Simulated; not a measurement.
The calculation's input:

```
crystal:
  lattice:
    - [2.9705916812, 0.0, 0.0]
    - [0.0, 2.9705916812, 0.0]
    - [0.0, 0.0, 2.9705916812]
  atoms:
    - { symbol: Al, position: [0.0, 0.0, 0.0] }
    - { symbol: Rh, position: [0.5, 0.5, 0.5] }
basis:
  ecutwfc: 420
kpoints:
  mp_grid: { grid: [14, 14, 14] }
hamiltonian:
  xc: pbe
scf:
  occupations: { method: gaussian, width: 0.1 }
output:
  forces: true
  stress: true
  eigenvalues: true
  write_density: true
  write_potential: true
  elf: true
  volumetric_format: npy
```

Launched as:

```sh
dft run input.yaml --threads 1 --pin off --max-ram 2560MiB --backend cpu --events-out ev --progress --plain --runs-dir out
```

Below, planes, directions and counts refer to the conventional cell (a = 2.97 Å, b = 2.97 Å, c = 2.97 Å, α = 90.00°, β = 90.00°, γ = 90.00°).

Space group Pm-3m; a structure from a database of computed crystals, not necessarily the ambient phase; a generated structure, not necessarily the stable one; changed on purpose from its base cell (volume × 0.97); computed pressure about 6 GPa in this cell; computed without spin polarisation.

All numbers below come from DFT PBE, scalar-relativistic, plane waves, PAW.

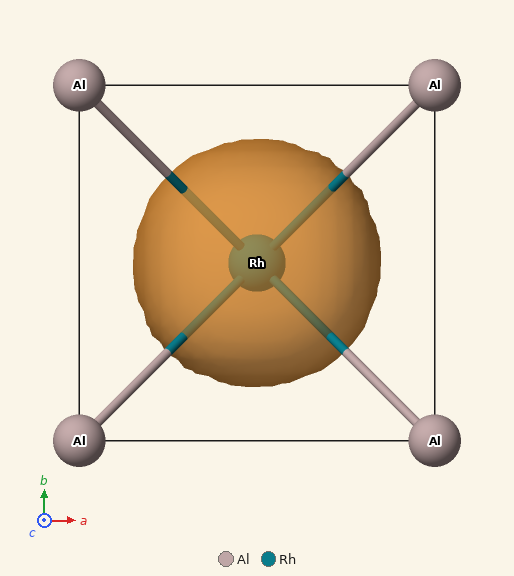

AlRh. Isosurface of the valence electron density at 0.6 e/Å³ (orange), seen along the c axis. Sticks mark near contacts.

> Which contacts does the surface bridge?

At this value the density breaks into separate islands; it holds about 70 % of the electrons treated as valence (semicore included). It bridges none of the near contacts. It is pinched off along the shortest Al–Rh (2.57 Å) contacts. On the grid the lowest density along these lines, outside the cores, is 0.26 e/Å³ (Al–Rh, 2.57 Å).

> Metal or insulator at this level of theory?

It has no gap at the Fermi level at this level of theory.

Timing: the PBE single point behind this (2 atoms in its input) took 0.99 s on one thread of AMD EPYC 9R45 (Zen 5), with a peak memory of 0.36 GiB. The host was shared, so the time is rough. The program was a development build.
